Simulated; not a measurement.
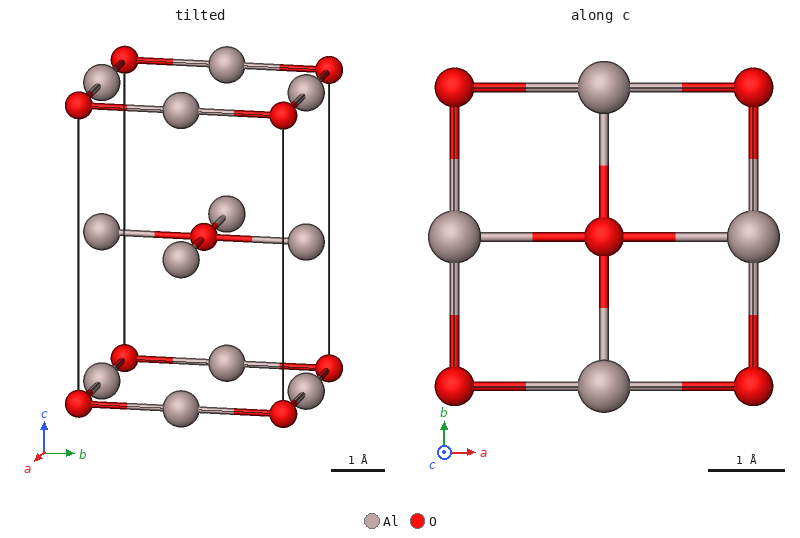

The image is a ball-and-stick drawing of a crystal, viewed slightly off an axis and along the c axis. The outline marks the conventional unit cell. Cell: a = 3.97 Å, b = 3.97 Å, c = 5.80 Å, α = 90.00°, β = 90.00°, γ = 90.00°.

Starting structure: a random cell made by a generator, so it need not be a real form of the compound. Earlier steps of the study may have refined or changed the cell and positions. A calculation with the program used it as input.

Caption:

Formula: Al₂O. It takes space group I4/mmm (No. 139) on a body-centred tetragonal lattice. Cell content 4 Al, 2 O; Z = 2. The neighbours of Al are two O in a linear arrangement at about 2.0 Å. The O atoms are each bonded to four Al in a square planar arrangement at about 2.0 Å. The contacts within bonding distance build Al2O layers parallel to (001).

Run with DFT PBE, scalar-relativistic, plane waves, PAW and these settings: wavefunction cutoff 420 eV, k-points about 0.14 Å⁻¹ apart, Gaussian smearing of 0.1 eV, no spin polarisation.

How large a gap does the method give, if there is one?

No gap: in this calculation bands cross the Fermi level.

How are the electrons shared out in a Bader analysis?

Al +0.96 e; O -1.92 e.

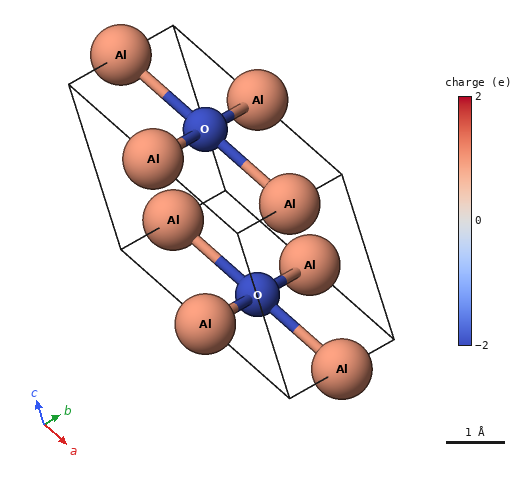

The atoms coloured by those charges. The run's cell of 3 atoms is drawn in a reduced setting, so axes and origin can differ from the first picture.

Is the structure in equilibrium?

Yes. All forces vanish to within 0.01 eV/Å. The pressure is 0.0 GPa, close to zero.

Run time: the PBE single point behind this (3 atoms in its input) needed 71 s (wall time) on one thread of Arm Neoverse V1, with a peak memory of 0.5 GiB. The command was `dft run input.yaml --threads 1 --pin off --max-ram 2560MiB --backend cpu --events-out ev --progress --plain --runs-dir out`. The host was shared, and the program was a development build.
